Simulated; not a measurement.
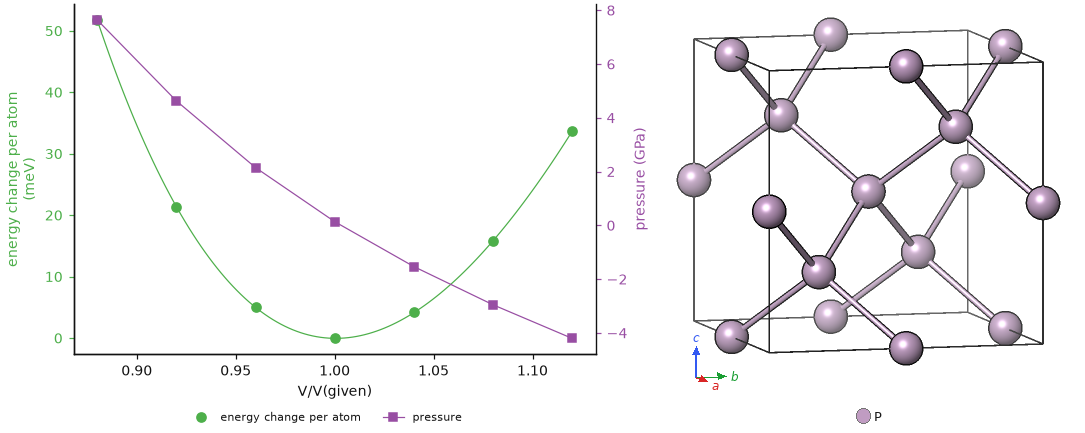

Computed with an electronic-structure code: plane-wave DFT, scalar-relativistic PAW made under PBE with cores redone for the functional, no dispersion; the given relaxed cell is scaled uniformly, energy at zero smearing counts from the unscaled cell, pressure at the given Fermi-Dirac smearing is positive in compression. Level: r2SCAN, no spin polarisation.

- wave cutoff: 500 eV
- smearing width: 0.1 eV
- k mesh: 11×11×11

Cell as given: a = 3.835 Å, b = 3.835 Å, c = 3.835 Å, α = 60.00°, β = 60.00°, γ = 60.00°; 2 atoms.

**Figure.** Energy change per atom and pressure against V/V(given) for P, space group Fd-3m (No. 227). The conventional cell is drawn beside the plot.

V(given) is 19.94 Å³/atom.

A third-order Birch–Murnaghan fit gives V0 = 19.95 Å³/atom, B0 = 46 GPa and B′ = 4.1. The energy change per atom is 51.77 meV at V/V(given) 0.88 and 33.66 meV at 1.12; the lowest computed point is at V/V(given) 1.00 (0.00 meV). The pressure falls from 7.64 GPa at V/V(given) 0.88 to −4.20 GPa at 1.12, and changes sign near 1.00.

Input of one of the runs behind the figure:
```
crystal:
  lattice:
    - [0.0, 2.6748753259, 2.6748753259]
    - [2.6748753259, 0.0, 2.6748753259]
    - [2.6748753259, 2.6748753259, 0.0]
  atoms:
    - { symbol: P, position: [0.125, 0.125, 0.125] }
    - { symbol: P, position: [0.875, 0.875, 0.875] }
hamiltonian:
  xc: r2scan
  pseudopotentials:
    kind: paw
    paw:
      P: "pseudopotentials/P.paw"
basis:
  ecutwfc: 500
  fft_grid_basis: typed
kpoints:
  mp_grid: { grid: [11, 11, 11], shift: [0, 0, 0] }
magnetization:
  spin_polarized: false
scf:
  occupations: { method: fermi_dirac, width: 0.1 }
  lower_state_search: "off"
output:
  stress: true
```

Command:
```bash
dft run input.yaml --threads 1 --pin off --max-ram 3584MiB --backend cpu --events-out ev --progress --plain --runs-dir out
```

Cost: 7 timed runs behind this (r2SCAN equation of state; inputs of 2 atoms) took 4.1 to 6.2 s of wall time each (median 5.5 s), on one thread of Intel Xeon Platinum 8259CL (Skylake/Cascade Lake). The hosts were shared with other jobs. The program was a development build.
